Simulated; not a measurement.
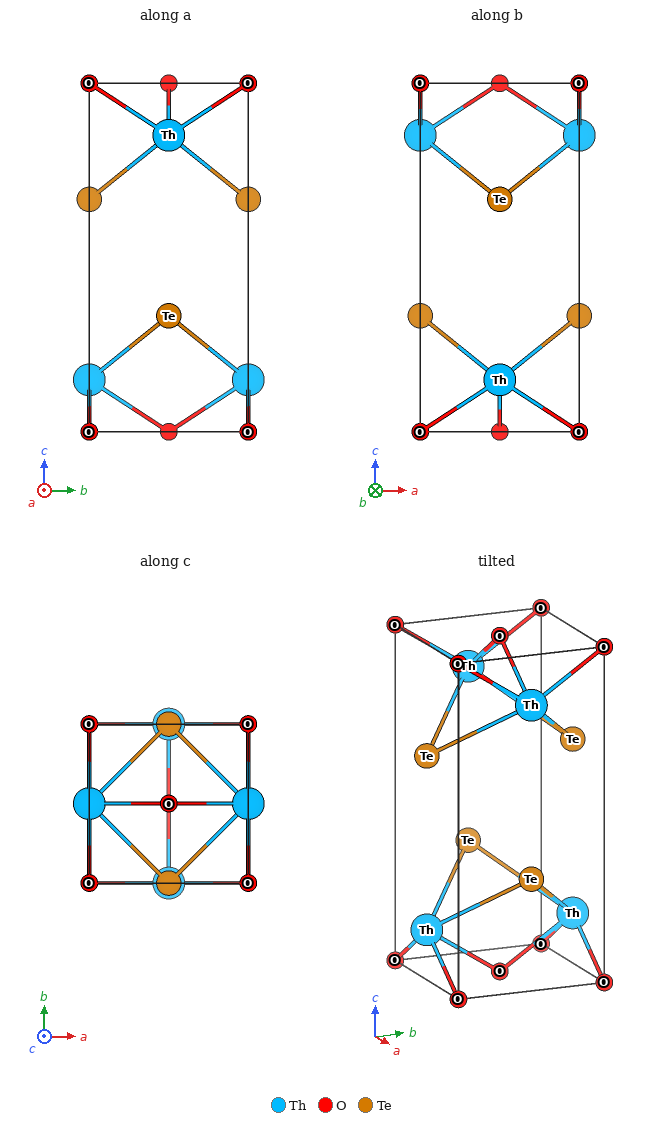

Drawn in the ball-and-stick manner and seen along the a axis, along the b axis, along the c axis and slightly off an axis. One conventional unit cell is framed, with atoms on its boundary repeated.

Lattice parameters: a = 4.0394 Å, b = 4.0394 Å, c = 8.8517 Å, α = 90.000°, β = 90.000°, γ = 90.000°.

Write down what is shown as a CIF in P1 with every atom of the cell, with free fractional coordinates to two decimals.

Answer.
```cif
data_structure
_symmetry_space_group_name_H-M 'P 1'
_symmetry_Int_Tables_number 1
_cell_length_a 4.0394
_cell_length_b 4.0394
_cell_length_c 8.8517
_cell_angle_alpha 90.000
_cell_angle_beta 90.000
_cell_angle_gamma 90.000
_cell_volume 144.43
loop_
_atom_site_label
_atom_site_type_symbol
_atom_site_fract_x
_atom_site_fract_y
_atom_site_fract_z
_atom_site_occupancy
Th1 Th 0.50 0.00 0.15 1
Th2 Th 0.00 0.50 0.85 1
O1 O 0.00 0.00 0.00 1
O2 O 0.50 0.50 0.00 1
Te1 Te 0.50 0.00 0.67 1
Te2 Te 0.00 0.50 0.33 1
```

The initial geometry was a structure type known for this compound. Earlier steps of the study may have refined or changed the cell and positions. It went into a calculation with the program.

Cost: the PBE single point behind this (24 atoms in its input) needed 6 s (wall time) on 8 threads of Arm Neoverse V1, with a peak memory of 2.8 GiB. The command was `dft run input.yaml --threads 8 --pin off --max-ram 12288MiB --backend cpu --events-out ev --progress --plain --runs-dir out`. The host was shared, so the time is rough. The program was a development build.
